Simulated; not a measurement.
```xyz
4
Lattice="3.7741 0.0000 0.0000 0.0000 3.7741 0.0000 0.0000 0.0000 3.7741" Properties=species:S:1:pos:R:3 pbc="T T T"
Ni    0.0000    0.0000    0.0000
P     0.0000    1.8870    1.8870
P     1.8870    0.0000    1.8870
P     1.8870    1.8870    0.0000
```

Space group Pm-3m; started from the Cu3Au (L1_2)_221 prototype, which need not be the ambient phase; computed without spin polarisation.

Theory: DFT PBE, scalar-relativistic, plane waves, PAW.

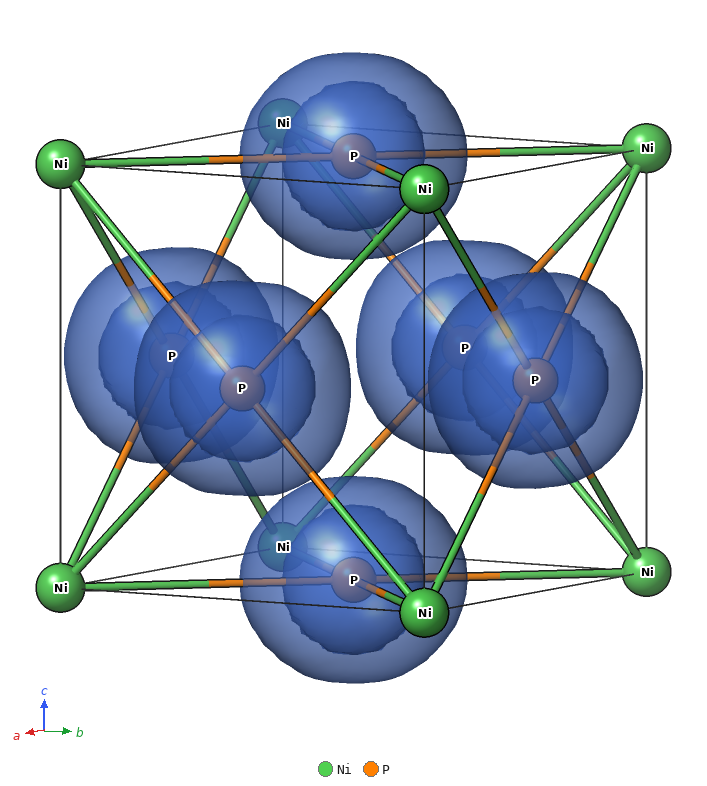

NiP$_{3}$. Isosurface of the ELF at 0.7 (blue), seen at an oblique angle. Core shells and regions of very low density are left out. Sticks mark near contacts.

> Describe the localisation domains.

The ELF exceeds this value in three regions wrapped around P (the valence shell of each), counted in one cell of 4 atoms. Any copies at cell faces, edges or corners count once. Profiles from the grid: Ni–P (2.67 Å): the ELF peaks at about 0.80 in the valence shell of P, 0.8 Å from its nucleus, and is about 0.35 at the midpoint.

Run time: the PBE cell relaxation behind this (4 atoms in its input) took 37 s of wall time on one thread of AMD EPYC (Zen 3), with a peak memory of 0.41 GiB. Command: `dft run input.yaml --threads 1 --pin off --max-ram 2560MiB --backend cpu --events-out ev --progress --plain --runs-dir out`. The host was shared, and the program was a development build.
